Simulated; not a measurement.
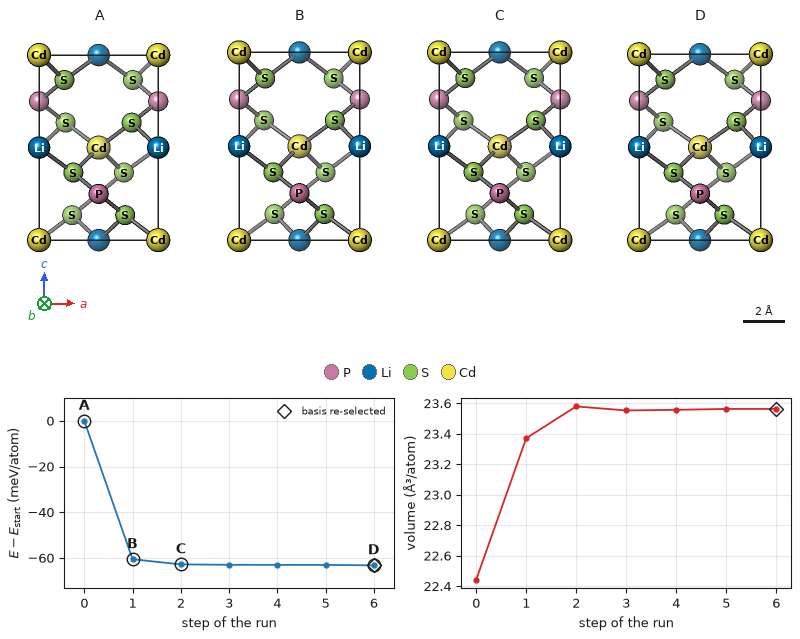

Frames of a relaxation of solid LiCdPS4 (a generated structure, set up in I-4), marked on the history of the run. A ball-and-stick model of the conventional cell (2 times the calculation's cell), seen along the b axis. Lengths and directions refer to the drawn axes.

The start is a swapped structure.

Computed with DFT, PAW plane waves, r2SCAN.

Input
```yaml
crystal:
  lattice:
    - [0.0, 5.869871, 0.0]
    - [5.869871, 0.0, 0.0]
    - [2.934935, 2.934935, -4.559431]
  atoms:
    - { symbol: P, position: [0.75, 0.25, 0.5] }
    - { symbol: Li, position: [0.5, 0.5, 0.0] }
    - { symbol: S, position: [0.412, 0.9223, 0.7304] }
    - { symbol: S, position: [0.0777, 0.1424, 0.2696] }
    - { symbol: S, position: [0.8576, 0.3473, 0.7304] }
    - { symbol: S, position: [0.6527, 0.588, 0.2696] }
    - { symbol: Cd, position: [0.0, 0.0, 0.0] }
  symmetry: { tolerance: 0.0003 }
kpoints:
  mp_grid: { grid: [4, 4, 4], shift: [0, 0, 0] }
magnetization:
  spin_polarized: false
scf:
  occupations: { method: fermi_dirac, width: 0.0109 }
  lower_state_search: "off"
hamiltonian:
  pseudopotentials: { kind: paw }
  xc: r2scan
basis:
  ecutwfc: 500
  fft_grid_basis: typed
relax:
  max_steps: 40
  cell: { p_target: 0.0 }
  f_tol: 0.03
output:
  forces: true
  stress: true
  eigenvalues: true
  bader: true
  populations: true
  elf: true
  write_potential: true
  volumetric_format: npy
  dos:
    e_range: [-12, 8]
    de: 0.05
    projected: { site_lists: { Cd: [Cd], Li: [Li], P: [P], S: [S] } }
  write_density: true
checkpoint:
  read: saved_state
```

Run as
```bash
dft run input.yaml --threads 2 --pin off --max-ram 2560MiB --backend cpu --events-out ev --progress --plain --runs-dir out
```

Question: What happens along the run?

Answer: The largest moves relative to the cell, 0.14 Å, are those of S3, S4, S5 and S6. S6 goes roughly along −a. Li and P and Cd stay in place. The volume changes by +5.0 %, with a = b 5.870 → 6.002 Å (+2.2 %), c 9.119 → 9.159 Å (+0.4 %). Among the contacts that change: S3–Cd7 2.390 → 2.548 Å, P1–S3 2.090 → 2.049 Å, Li2–S3 2.464 → 2.432 Å. Bond angles that change, for instance: P1–S6–Li2 109.1° → 114.5°, S3–Cd7–S5 118.1° → 121.1°, S3–Li2–S5 120.1° → 118.0°. The space group stays I-4 (No. 82). The energy falls by 63.2 meV per atom in 5 accepted moves (6 points after the start). The largest force component goes from 1.4 to 0.0027 eV/Å. The pressure goes from 2.21 to 0.00 GPa. The SCF was repeated once at an unchanged geometry on a basis and grid sized afresh for the cell, which shifted the energy by 0.2 meV per atom at most. The run took 2.2 min on 2 threads of Arm Neoverse V1, on a shared host, peak memory 0.83 GiB. Energy changes below include the shifts from bases selected anew. From step 0 to 1: S atoms move most (0.10 Å), volume +4.1 %, energy −60.6 meV per atom. From step 1 to 2: S atoms move most (0.03 Å), volume +0.9 %, energy −2.3 meV per atom. From step 2 to 6: energy −0.4 meV per atom.
